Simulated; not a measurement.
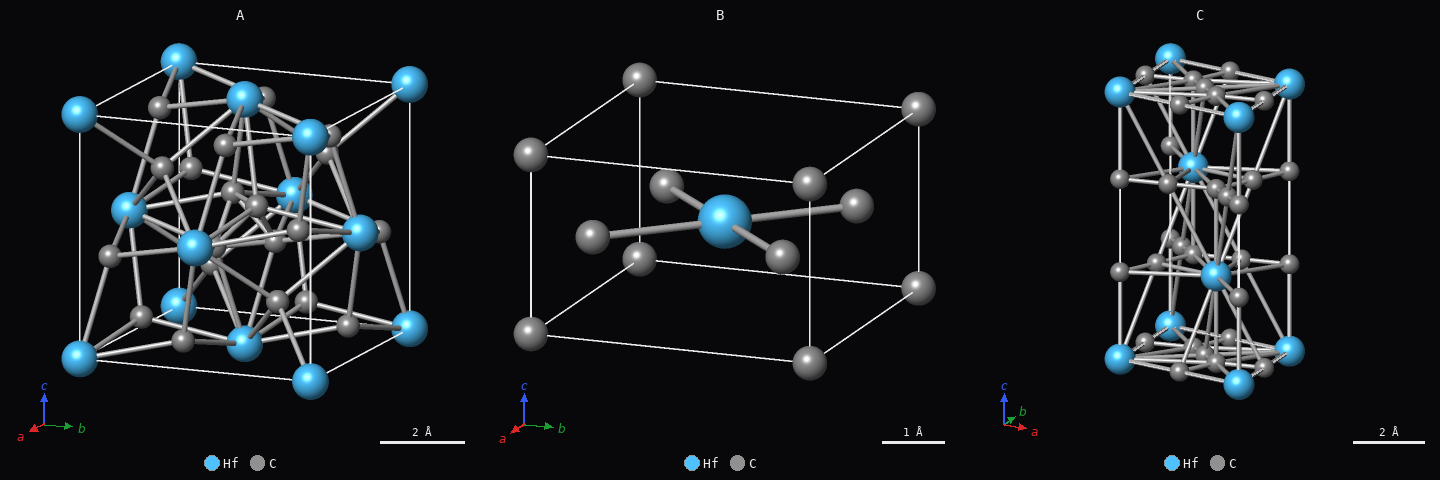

Three structures of HfC$_{5}$, each relaxed to rest (conventional cells in solid outline, small ones repeated, each panel with its own scale). Method: DFT PBE, scalar-relativistic, plane waves, PAW, without spin polarisation.

What are the structures shown?

Answer. A: 24 atoms a cell on a face-centred cubic lattice, F-43m; B: 6 atoms a cell on a primitive tetragonal lattice, P4/mmm; C: 18 atoms a cell on a rhombohedral (trigonal R) lattice, R-3m.

Which of these is lowest in energy, and how far above it do the others lie?

Answer. C, then B (+937 meV/atom) and A (+1119 meV/atom), energies at zero smearing.

Collect the results in a table.

Answer.
| panel | structure | E − E(lowest) (meV/atom) | volume (Å³/atom) | gap (eV) |
| --- | --- | --- | --- | --- |
| C | R-3m | 0 | 9.0 | metal |
| B | P4/mmm | 937 | 11.8 | metal |
| A | F-43m | 1119 | 9.0 | metal |

Some of these may be structure types tried for this composition rather than known phases, and the most stable form need not be among them. Gaps are taken on the k-mesh, the band path or extra points of each run.

Run times: 3 timed runs behind this (PBE cell relaxation; inputs of 6 atoms) took 62 s to 2.4 min of wall time each, on one thread of AMD EPYC 7R43 (Zen 3) or Arm Neoverse V2. The hosts were shared, and the program was a development build.
